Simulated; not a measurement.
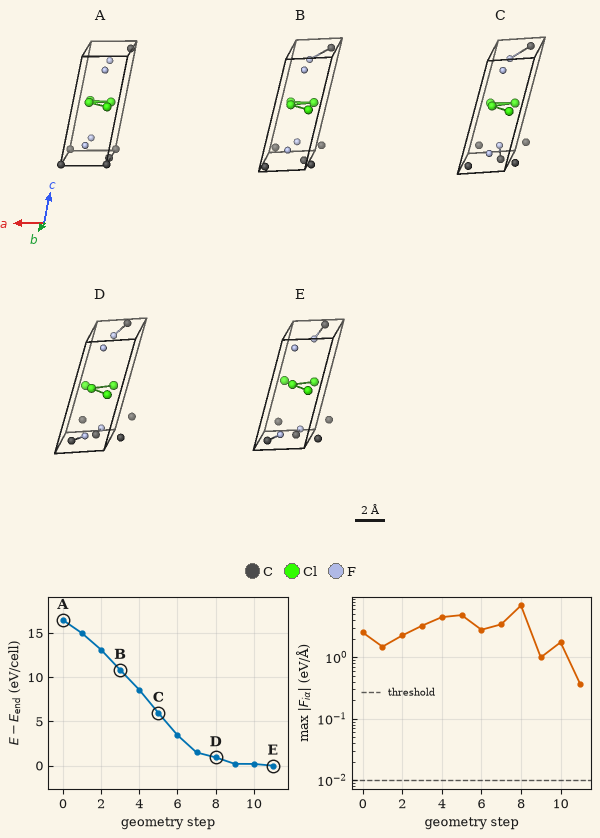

Frames of a relaxation of crystalline CCl₂F₂ (built on the BaCu2S2-139 type type), marked on the history of the run. A ball-and-stick model of the cell of the calculation, reduced to other axes, seen from a free direction. Lengths and directions refer to the drawn axes.

Case: shaken.

The calculation used DFT, PBEsol, plane waves, PAW.

Input
```yaml
crystal:
  lattice:
    - [-3.2886691379, 3.2845869173, 15.3013913195]
    - [1.597959523, -1.555101134, 7.6227030521]
    - [1.6698159671, 1.5805825321, -7.6324221808]
  atoms:
    - { symbol: C, position: [0.0020108562, -0.0222591128, -0.0062950496] }
    - { symbol: Cl, position: [0.3760574269, 0.1681608369, 0.4475853237] }
    - { symbol: Cl, position: [0.1500977087, 0.7328487233, 0.5506458424] }
    - { symbol: F, position: [0.2852184545, 0.6401024828, 0.0447755871] }
    - { symbol: F, position: [0.2407211369, 0.4210096726, 0.0558578863] }
    - { symbol: C, position: [0.5186390987, 0.0356331322, 0.0717343614] }
    - { symbol: Cl, position: [0.8748749216, 0.2718473034, 0.4965574359] }
    - { symbol: Cl, position: [0.6208467799, 0.7538871934, 0.4922164684] }
    - { symbol: F, position: [0.7498074556, 0.6174377461, -0.0256279335] }
    - { symbol: F, position: [0.7299800316, 0.3876130049, 0.0018289911] }
kpoints:
  mp_grid: { grid: [8, 8, 8] }
hamiltonian:
  xc: pbesol
scf:
  occupations: { method: fermi_dirac, width: 0.05 }
relax:
  f_tol: 0.01
  cell: {}
  max_steps: 120
```

Launched with:
```bash
dft run input.yaml --threads 2 --pin off --max-ram 2211MiB --backend cpu --events-out ev --progress --plain --runs-dir out
```

### What happens along the run?

The run was cut off at its time limit before the relaxation converged, so the last structure is only a point on the way. The largest move relative to the cell is that of C1, 1.27 Å roughly along [−3 −2 1]. Largest moves by element: C 1.27 Å, F 1.23 Å, Cl 0.37 Å. The volume changes by +23.5 %, with a 3.268 → 3.636 Å (+11.3 %), b 6.446 → 7.255 Å (+12.6 %), c 7.942 → 8.119 Å (+2.2 %), α 100.9° → 104.1°, β 101.4° → 106.5°, γ 90.9° → 90.2°. Some distances before and after: C1–F5 2.580 → 1.310 Å, C1–F4 2.481 → 1.303 Å, C6–F10 2.455 → 1.303 Å, C6–F9 2.372 → 1.312 Å. New near contacts form: C1–F4 (2.48 → 1.30 Å), C1–F5 (2.58 → 1.31 Å), C6–F10 (2.46 → 1.30 Å), C6–F9 (2.37 → 1.31 Å). Among the angles between lasting bonds that change: Cl3–Cl2–Cl8 92.9° → 107.2°, Cl3–Cl7–Cl8 93.6° → 107.4°, Cl2–Cl3–Cl7 173.4° → 178.3°. The space group stays P1 (No. 1). Over 11 geometry steps the energy falls by 16.481 eV per cell of the calculation. The largest force component goes from 2.5 to 0.36 eV/Å. The pressure goes from 1.40 to 0.16 GPa. Cost: 25 min on 2 threads of Arm Neoverse V1 (shared host), peak memory 1.3 GiB. From step 0 to 3: C and F atoms move most (0.56 Å), volume +4.2 %, energy −5.644 eV per cell of the calculation. From step 3 to 5: C1 moves most (0.43 Å), volume +4.5 %, energy −4.864 eV per cell of the calculation. From step 5 to 8: C1 moves most (0.54 Å), volume +10.1 %, energy −5.034 eV per cell of the calculation. From step 8 to 11: F4 moves most (0.41 Å), volume +3.0 %, energy −0.939 eV per cell of the calculation.

```csv
step,"E − E(0), meV/atom","largest force component, eV/Å","pressure, GPa","volume, Å³/atom"
0,0.00,2.5407,1.40,16.084
1,-148.56,1.4889,0.50,16.226
2,-335.72,2.2682,0.02,16.436
3,-564.43,3.2691,-0.65,16.761
4,-789.40,4.5097,-1.73,17.160
5,-1050.83,4.8618,-1.96,17.518
6,-1302.58,2.8077,-0.23,17.870
7,-1498.43,3.4399,0.47,18.597
8,-1554.23,6.9708,3.10,19.283
9,-1627.51,0.9969,0.18,19.454
10,-1628.41,1.7565,0.10,19.641
11,-1648.14,0.3626,0.16,19.857
```

Limits of the set-up: without a dispersion correction the spacing of layers or molecules that only dispersion holds together is unreliable.
